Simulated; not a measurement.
Ti12H: several calculations on one system

### Relaxation

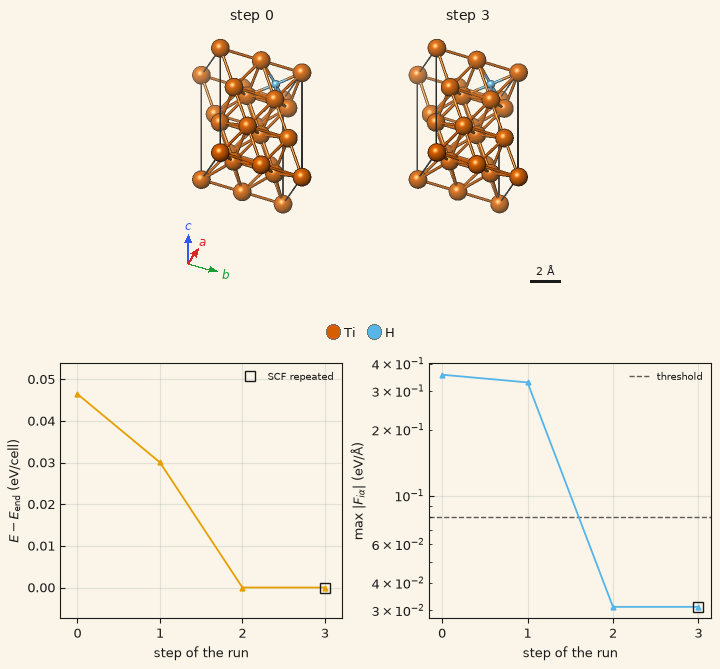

First and last geometry of a relaxation of a defect cell of composition Ti$_{12}$H, with the history of the run. Style: ball-and-stick. Shown: the cell of the calculation, reduced to other axes, from a free direction. Lengths and directions refer to the drawn axes.

It is an interstitial H in hcp Ti. The run prepares the start of a later molecular dynamics calculation, from a guessed geometry.

The calculation used DFT PBE-D3(BJ), scalar-relativistic, plane waves, PAW.

Input
```yaml
accuracy: low
crystal:
  lattice:
    - [5.9, 0.0, 0.0]
    - [-4.425, 7.664325, 0.0]
    - [0.0, 0.0, 4.6846]
  atoms:
    - { symbol: Ti, position: [0.0, 0.0, 0.0] }
    - { symbol: Ti, position: [0.1666667, 0.2222222, 0.5] }
    - { symbol: Ti, position: [0.0, 0.3333333, 0.0] }
    - { symbol: Ti, position: [0.1666667, 0.5555556, 0.5] }
    - { symbol: Ti, position: [0.0, 0.6666667, 0.0] }
    - { symbol: Ti, position: [0.1666667, 0.8888889, 0.5] }
    - { symbol: Ti, position: [0.5, 0.0, 0.0] }
    - { symbol: Ti, position: [0.6666667, 0.2222222, 0.5] }
    - { symbol: Ti, position: [0.5, 0.3333333, 0.0] }
    - { symbol: Ti, position: [0.6666667, 0.5555556, 0.5] }
    - { symbol: Ti, position: [0.5, 0.6666667, 0.0] }
    - { symbol: Ti, position: [0.6666667, 0.8888889, 0.5] }
    - { symbol: H, position: [0.8440102, 0.1085869, 0.2469641] }
basis:
  ecutwfc: 420.0
kpoints:
  mp_grid: { grid: [3, 2, 4] }
hamiltonian:
  xc: pbe
  dispersion: d3bj
scf:
  occupations: { method: fermi_dirac, width: 0.15 }
  lower_state_search: "off"
relax:
  f_tol: 0.08
  max_steps: 25
  adjacent_minimum: "off"
```

Run as
```bash
dft run input.yaml --threads 2 --pin off --max-ram 5120MiB --backend cpu --events-out ev --progress --plain --runs-dir out
```

**What do the curves and the structures tell?**

It converged. The energy falls by 46.4 meV per cell of the calculation in 2 accepted moves (3 points after the start). The largest force component left free by the constraints goes from 0.36 to 0.031 eV/Å. 1 step only repeated the SCF at the same geometry. The largest move is that of H13, 0.061 Å roughly along [−1 −3 −1]. By element the largest moves are H 0.061 Å, Ti 0.040 Å. The lattice vectors keep their values. Some distances before and after: Ti1–H13 1.998 → 2.087 Å, Ti2–Ti8 2.950 → 3.015 Å, Ti2–Ti8 (another image) 2.950 → 2.885 Å, Ti2–H13 2.031 → 2.094 Å. Among the angles between lasting bonds that change: Ti2–H13–Ti7 176.2° → 179.5°, Ti1–H13–Ti2 91.9° → 88.9°, Ti1–H13–Ti12 91.0° → 88.5°.

Limits of the set-up: the program's low-accuracy preset was used; the periodic images lie only 4.7 Å apart, so the values are limited by the cell's size.

### Dynamics

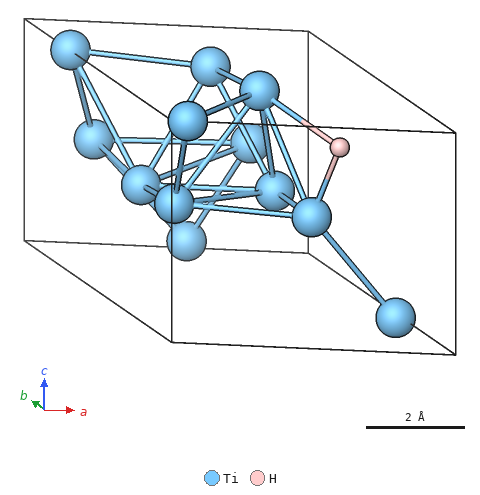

Starting frame of a dynamics run of Ti with an interstitial H (13 atoms in the cell). It starts from the last geometry of an earlier run, with fresh velocities. The picture is a ball-and-stick view of the simulation cell, seen slightly off an axis. Bonds to atoms that aren't drawn are left out.

All numbers below come from DFT PBE-D3(BJ), scalar-relativistic, plane waves, PAW.

Input
```yaml
accuracy: low
crystal:
  lattice:
    - [5.9, 0.0, 0.0]
    - [-4.425, 7.664325, 0.0]
    - [0.0, 0.0, 4.6846]
  atoms:
    - { symbol: Ti, position: [0.05680253, 0.00331674, -0.00669125] }
    - { symbol: Ti, position: [0.1210636, 0.2189338, 0.52580491] }
    - { symbol: Ti, position: [-0.04416745, 0.32705875, 0.00953658] }
    - { symbol: Ti, position: [0.18330859, 0.56345262, 0.45554695] }
    - { symbol: Ti, position: [0.00445615, 0.69732834, -0.00795972] }
    - { symbol: Ti, position: [0.18113367, 0.87944959, 0.51612048] }
    - { symbol: Ti, position: [0.55877629, -0.02108974, 0.03333999] }
    - { symbol: Ti, position: [0.60520012, 0.22063908, 0.49185028] }
    - { symbol: Ti, position: [0.49226972, 0.3565627, -0.00794157] }
    - { symbol: Ti, position: [0.6334923, 0.52458945, 0.47271824] }
    - { symbol: Ti, position: [0.47819868, 0.66143117, -0.03957128] }
    - { symbol: Ti, position: [0.74090788, 0.89820539, 0.52129823] }
    - { symbol: H, position: [0.68329441, 0.18046682, 1.82858825] }
basis:
  ecutwfc: 420.0
kpoints:
  mp_grid: { grid: [3, 2, 4] }
hamiltonian:
  xc: pbe
  dispersion: d3bj
scf:
  occupations: { method: fermi_dirac, width: 0.15 }
  lower_state_search: "off"
md:
  timestep: 0.75
  n_steps: 300
  ensemble: nvt_langevin
  temperature: 1680.0
  initial_velocities: maxwell_boltzmann
  seed: 83078
  friction: 0.005
```

Run as
```bash
dft run input.yaml --threads 2 --pin off --max-ram 5120MiB --backend cpu --events-out ev --progress --plain --runs-dir out
```

### What does the trajectory do?

The mean temperature in the second half is 2000 K (standard deviation 317 K). The potential energy in the second half lies on average 144 meV per atom above the first frame. Root-mean-square distances from the starting positions over the second half, with the common drift of all atoms taken out: H 2.69 Å, Ti 0.57 Å. Against the typical shortest distance between atoms in the first frame, about 2.6 Å these are large excursions, but over 225 fs one can't yet tell strong vibration from the start of diffusion. 1 of the 13 free atoms end more than three quarters of that spacing from the start.

Along the run (each row but the first and the last is the mean over the interval that it begins):

```tsv
time (fs)	potential energy (meV/atom)	T (K)
0.0	0.0	1551
22.5	35.0	1182
45.0	45.3	1244
67.5	58.2	1533
90.0	99.8	1578
112.5	127.5	1717
135.0	126.8	2135
157.5	135.1	1873
180.0	104.6	2473
202.5	220.5	1814
225.0	257.9	1620
```

The paths of the atoms:

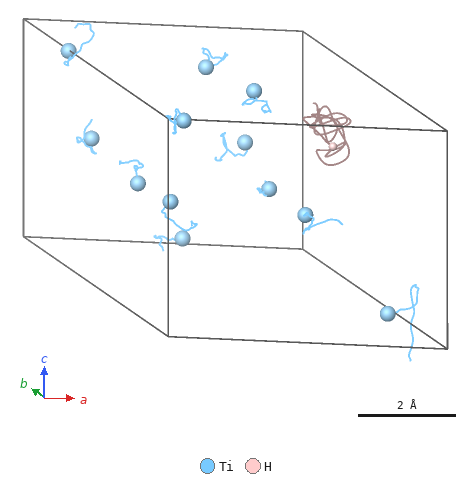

Limits of the set-up: the program's low-accuracy preset was used; the periodic images lie only 4.7 Å apart, so the values are limited by the cell's size.

### Energy conservation

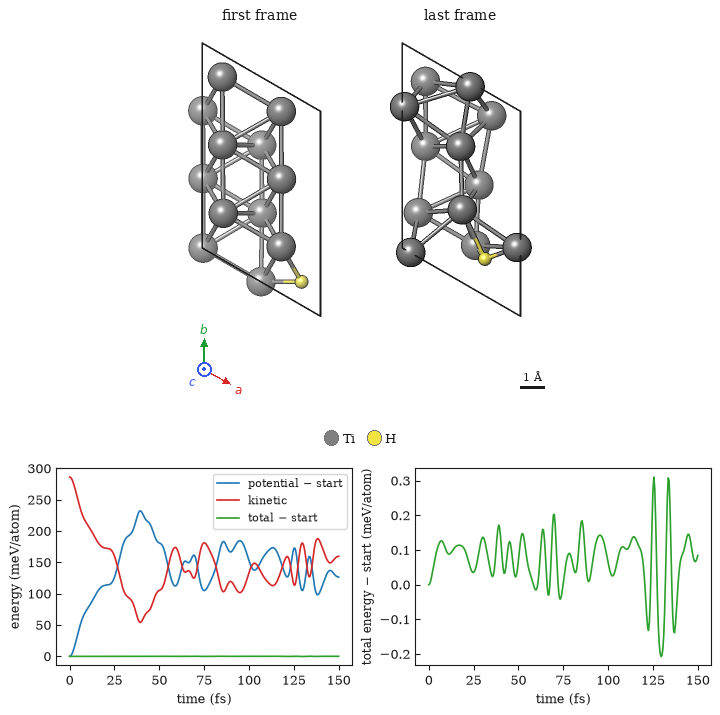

Molecular dynamics of Ti with an interstitial H (13 atoms in the cell), 150 fs long. A ball-and-stick model of the simulation cell, seen along the c axis. Bonds to atoms that aren't drawn are left out.

All numbers below come from an electronic-structure code, DFT PBE-D3(BJ), scalar-relativistic, plane waves, PAW. Run with plane-wave cutoff 420 eV; k-point mesh 3 × 2 × 4; Fermi-Dirac smearing 0.15 eV; low-accuracy preset; constant energy (NVE); velocities drawn for 2400 K; time step 0.5 fs.

> Check the integration.

The total energy stays between −0.21 and 0.31 meV per atom of its start. A straight-line fit has a slope that amounts to −0.031 meV per atom over 150 fs (under 0.1 % of the mean kinetic energy), and the ripple about it is 0.2 % of the kinetic energy's fluctuation. With a drift under 2 % and a ripple under 7 %, the integration is accurate. The mean temperature in the second half is 1173 K (standard deviation 202 K). The first frame carries almost no forces, so kinetic energy first flows into potential energy: the temperature drops from 2400 to 454 K within 40 fs, and without a thermostat its mean stays below the start. The potential energy in the second half lies on average 146 meV per atom above the first frame.

Limits of the set-up: the program's low-accuracy preset was used; the periodic images lie only 4.7 Å apart, so the values are limited by the cell's size.

Wall times with 13 atoms in the input: PBE-D3(BJ) relaxation, 12 s; PBE-D3(BJ) dynamics run (2 runs), 10 to 12 min each. They ran on 2 threads of AMD EPYC 9R45 (Zen 5). This isn't a like-for-like benchmark. The hosts were shared, and the program was a development build.
